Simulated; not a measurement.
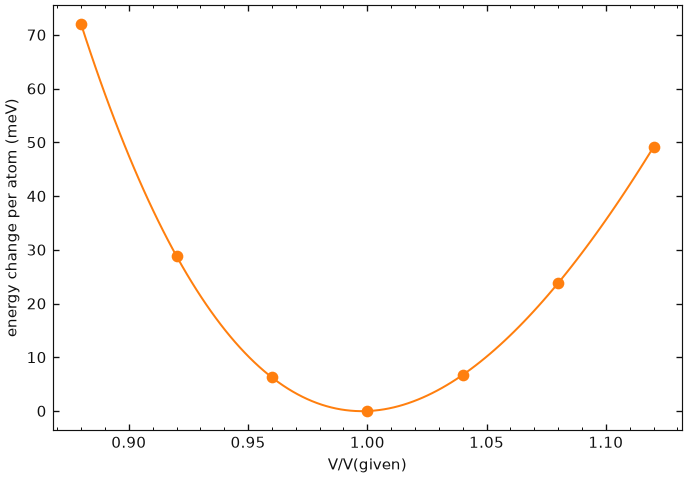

The figure shows the energy change per atom against V/V(given).

How it was computed, with an electronic-structure code: plane-wave DFT, scalar-relativistic PAW made under PBE with cores redone for the functional, no dispersion; the given relaxed cell is scaled uniformly, energy at zero smearing counts from the unscaled cell, pressure at the given Fermi-Dirac smearing is positive in compression. Level: revPBE, no spin polarisation.

Q: For which of these solids was it computed?
A. Cr, P6/mmm (No. 191), 12.0 Å³/atom
B. Ge, Pm-3m (No. 221), 20.3 Å³/atom
C. Li, P6_3/mmc (No. 194), 21.1 Å³/atom

A: B, Ge: energy change per atom from 0.00 meV to 71.98 meV, V0 20.3 Å³/atom, B0 64.3 GPa. The others give: Li, energy change per atom from 0.00 meV to 14.44 meV, V0 21.11 Å³/atom, B0 12.9 GPa; Cr, energy change per atom from 0 meV to 150 meV, V0 12.02 Å³/atom, B0 226 GPa.

For Cr, limits of the calculation: held non-magnetic: a magnetic state may lie lower.

Timing: 21 timed runs behind this (revPBE equation of state) took 0.72 to 4.8 s of wall time each (median 1.5 s), on 2 threads of Arm Neoverse V1 (where recorded). Some hosts were shared with other jobs. The program was a development build.
